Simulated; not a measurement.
## Electronic structure of Al$_{2}$GaN$_{3}$ in real space

```cif
data_structure
_symmetry_space_group_name_H-M 'P 1'
_symmetry_Int_Tables_number 1
_cell_length_a 2.8787
_cell_length_b 3.2345
_cell_length_c 13.7709
_cell_angle_alpha 90.000
_cell_angle_beta 90.000
_cell_angle_gamma 90.000
_cell_volume 128.22
loop_
_atom_site_label
_atom_site_type_symbol
_atom_site_fract_x
_atom_site_fract_y
_atom_site_fract_z
_atom_site_occupancy
Al1 Al 0.50000 0.50000 0.18107 1
Al2 Al 0.00000 0.00000 0.68107 1
Al3 Al 0.00000 0.00000 0.31893 1
Al4 Al 0.50000 0.50000 0.81893 1
Ga1 Ga 0.00000 0.00000 0.00000 1
Ga2 Ga 0.50000 0.50000 0.50000 1
N1 N 0.50000 0.50000 0.32157 1
N2 N 0.00000 0.00000 0.82157 1
N3 N 0.00000 0.00000 0.17843 1
N4 N 0.50000 0.50000 0.67843 1
N5 N 0.00000 0.50000 0.00000 1
N6 N 0.50000 0.00000 0.50000 1
```

Space group Immm; a cell that goes back to a database of computed crystals (as listed there, or changed since), not necessarily the ambient phase; started from the Sr2PdO3-71 prototype, which need not be the ambient phase.

All numbers below come from an electronic-structure code, DFT, r2SCAN+rVV10, plane waves, PAW.

The density is the valence pseudo-density of a PAW calculation; it isn't the true density close to the nuclei.

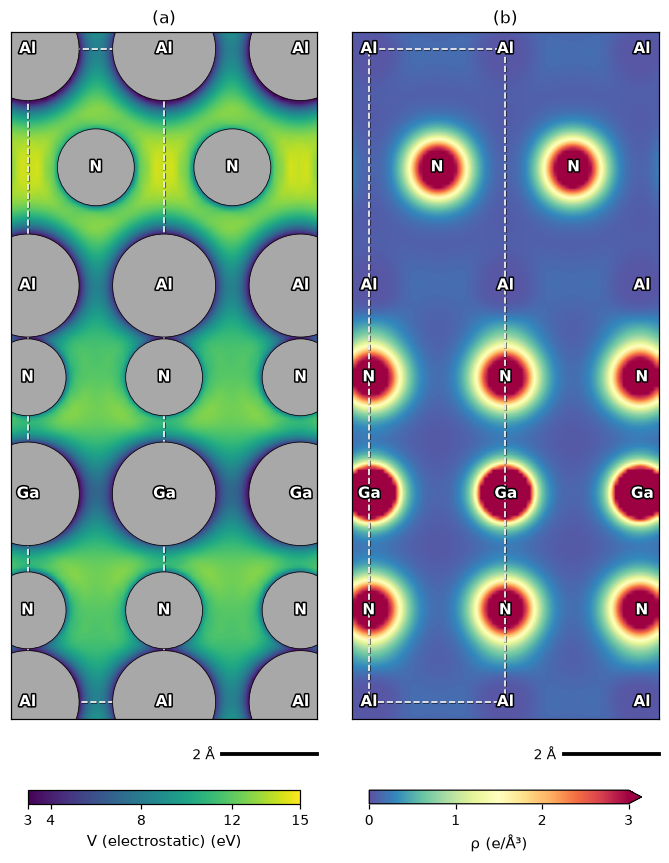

Figure 1. (a) electrostatic potential (local pseudopotential plus Hartree) felt by an electron; (b) valence pseudo-density on the (010) plane of the conventional cell. Grey discs cover the atomic cores in the potential map.

Question: What does the map show?

Answer: The plane passes through Al, Ga and N nuclei.
Al–N (1.93 Å): ρ at the midpoint is about 0.65 e/Å³.
Between the atoms the lowest density in this plane is 0.06 e/Å³.
Outside the cores the potential energy rises away from the atoms and is highest about 1.3 Å from the nearest atoms; its zero is arbitrary.

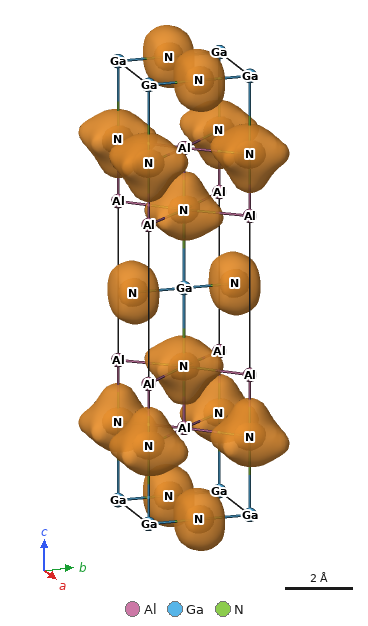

Figure 2. Isosurface of the electron localisation function at 0.7 (orange), seen slightly off an axis. Core shells and regions of very low density are left out. Sticks mark near contacts.

Question: Where are the electrons localised?

Answer: The surface consists of four regions on N in which the atom's valence shell and bonds are merged and two regions wrapped around N (the valence shell of each), counted in one cell of 12 atoms. Any copies at cell faces, edges or corners count once. Profiles from the grid: Ga–N (1.62 Å): the ELF peaks at about 0.80 in the valence shell of N, 0.6 Å from its nucleus, and is about 0.60 at the midpoint. Al–N (1.93 Å): the ELF peaks at about 0.85 in the valence shell of N, 0.7 Å from its nucleus, and is about 0.85 at the midpoint.

Cost: the r2SCAN+rVV10 relaxation behind this (6 atoms in its input) took 82 s (wall time) on 2 threads of AMD EPYC 9R45 (Zen 5), with a peak memory of 0.9 GiB. Command: `dft run input.yaml --threads 2 --pin off --max-ram 2211MiB --backend cpu --events-out ev --progress --plain --runs-dir out`. The host was shared, and the program was a development build.
